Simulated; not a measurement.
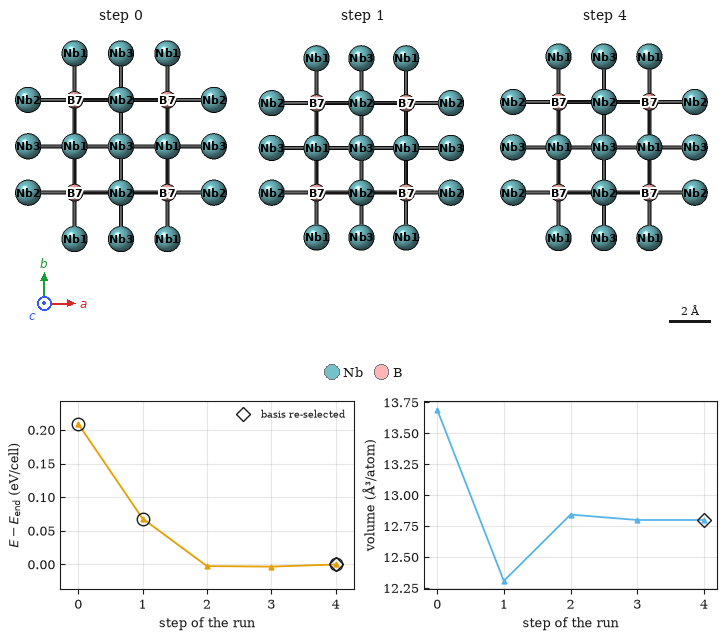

Frames of a relaxation of a crystal of Nb₃B₄ (a generated structure, set up in Pm-3m) (coarse preliminary run), marked on the history of the run. Style: ball-and-stick. Shown: the cell of the calculation, along the c axis.

All numbers below come from DFT PBE, scalar-relativistic, plane waves, PAW.

Input file:
```yaml
crystal:
  lattice:
    - [4.57650073, 0.0, 0.0]
    - [0.0, 4.57650073, 0.0]
    - [0.0, 0.0, 4.57650073]
  atoms:
    - { symbol: Nb, position: [0.0, 0.5, 0.5] }
    - { symbol: Nb, position: [0.5, 0.0, 0.5] }
    - { symbol: Nb, position: [0.5, 0.5, 0.0] }
    - { symbol: B, position: [0.5, 0.0, 0.0] }
    - { symbol: B, position: [0.0, 0.5, 0.0] }
    - { symbol: B, position: [0.0, 0.0, 0.5] }
    - { symbol: B, position: [0.0, 0.0, 0.0] }
basis:
  ecutwfc: 420
kpoints:
  mp_grid: { grid: [4, 4, 4] }
hamiltonian:
  xc: pbe
scf:
  occupations: { method: gaussian, width: 0.1 }
  lower_state_search: "off"
output:
  forces: true
  stress: true
  eigenvalues: true
relax:
  adjacent_minimum: "off"
  f_tol: 0.04
  max_steps: 70
  cell: { stress_tol: 0.4 }
```

Command:
```bash
dft run input.yaml --threads 1 --pin off --max-ram 2560MiB --backend cpu --events-out ev --progress --plain --runs-dir out
```

Describe the path.

Answer. The atoms keep their places relative to the cell (all moves are under 0.005 Å). The drawn cell changes as follows: a = b = c 4.577 → 4.475 Å (−2.2 %); the volume changes by −6.5 %. Among the contacts that change: Nb1–Nb2 3.236 → 3.164 Å, Nb1–B5 2.288 → 2.237 Å. The space group stays Pm-3m (No. 221). Over 3 accepted moves (4 points after the start) the energy falls by 0.209 eV per cell of the calculation. All forces vanish by symmetry, so only the cell relaxes. Pressure: −10.11 GPa at the start and −0.06 GPa at the end. At 1 point the geometry stayed and the basis and grid were re-selected for the new cell (energy shift of 3.2 meV per cell of the calculation at most each time). Energy changes below include the shifts from bases selected anew. From step 0 to 1: volume −10.1 %, energy −0.141 eV per cell of the calculation. From step 1 to 4: volume +4.0 %, energy −68.3 meV per cell of the calculation.

| step | E − E(0), meV/atom | pressure, GPa | volume, Å³/atom | note |
| --- | --- | --- | --- | --- |
| 0 | 0.00 | -10.11 | 13.693 |  |
| 1 | -20.14 | 7.09 | 12.308 |  |
| 2 | -30.23 | -0.60 | 12.844 |  |
| 3 | -30.35 | -0.03 | 12.800 |  |
| 4 | -29.89 | -0.06 | 12.800 | same geometry, new basis |

The PBE cell relaxation behind this (7 atoms in its input) took 25 s on one thread of Intel Xeon at 2.5 GHz (Skylake/Cascade Lake), with a peak memory of 0.38 GiB. The host was shared, and the program was a development build.
